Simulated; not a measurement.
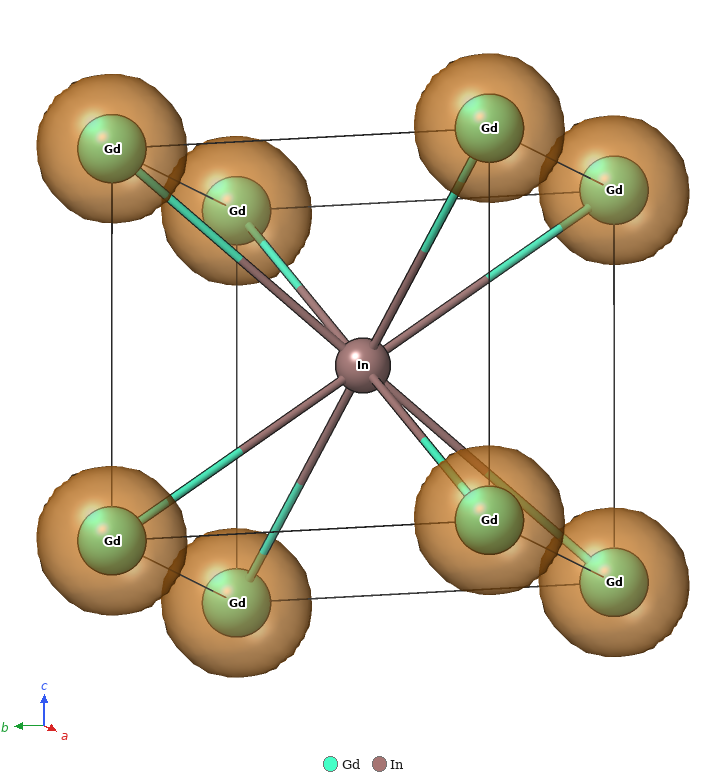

GdIn. Isosurface of the spin density at +1 e/Å³ (orange), seen at an oblique angle. Sticks mark near contacts.

Space group Pm-3m; a generated structure, not necessarily the stable one; built by placing these elements on a known structure type; spin-polarised.

The calculation used an electronic-structure code, DFT PBEsol, scalar-relativistic, plane waves, PAW.

The density is the valence pseudo-density of a PAW calculation; it isn't the true density close to the nuclei.

Describe the spin distribution.

The largest spin moments sit on Gd: +7.0 μB in one cell of 2 atoms: parallel main moments, as the calculation's own cell holds one site of this kind. The cell of the calculation (2 atoms) carries 7.1 μB of net spin moment.

Timing: the PBEsol cell relaxation behind this (2 atoms in its input) needed 6.2 s (wall time) on 8 threads of Arm Neoverse V1, with a peak memory of 0.47 GiB. The host was shared with other jobs. The program was a development build.
